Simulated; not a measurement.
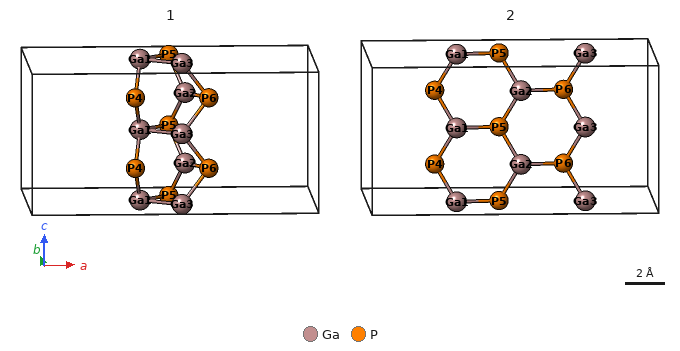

Two geometries of a wire of composition GaP, drawn at one scale. One is the start of a relaxation, the other its converged end. The picture is a ball-and-stick view of the 2 repeat of the cell, with the vacuum cut short, seen from a free direction.

Method: DFT PBEsol, scalar-relativistic, plane waves, PAW. Set-up: plane-wave cutoff 420 eV; k-point mesh 1 × 1 × 14; occupations gaussian; smearing width 0.05 eV; no spin polarisation; cell relaxed at fixed a, b, alpha, beta, gamma; force threshold 0.02 eV/Å; at most 45 steps.

Q: Which of the two is the end point?

A: Structure 1 is the relaxed one. Case: zigzag ribbon, 3 formula units a period. After 30 accepted moves (31 points after the start) the energy has fallen by 1.204 eV per cell of the calculation. Largest force component: 0.72 eV/Å at the start, 0.0095 eV/Å at the end. The SCF was repeated once at an unchanged geometry on a basis and grid sized afresh for the cell, which shifted the energy by 1.1 meV per cell of the calculation at most. Ga3 moves most relative to the layer's centre: 3.55 Å. By element the largest moves are Ga 3.55 Å, P 2.35 Å. Along the periodic axis the drawn cell goes c 7.716 → 7.373 Å (−4.5 %). Some distances before and after: Ga1–Ga3 6.682 → 2.721 Å, Ga2–P6 2.257 → 2.384 Å, Ga1–P5 2.257 → 2.358 Å, Ga3–P6 2.257 → 2.326 Å. New near contacts form, among them: Ga1–Ga3 (6.68 → 2.72 Å). Bond angles that change, for instance: Ga2–P6–Ga3 117.5° → 78.3°, Ga1–P5–Ga2 117.5° → 81.5°, P4–Ga1–P4 117.5° → 105.4°. Cost: 4.3 min on 4 threads of Arm Neoverse V1 (shared host), peak memory 0.98 GiB.
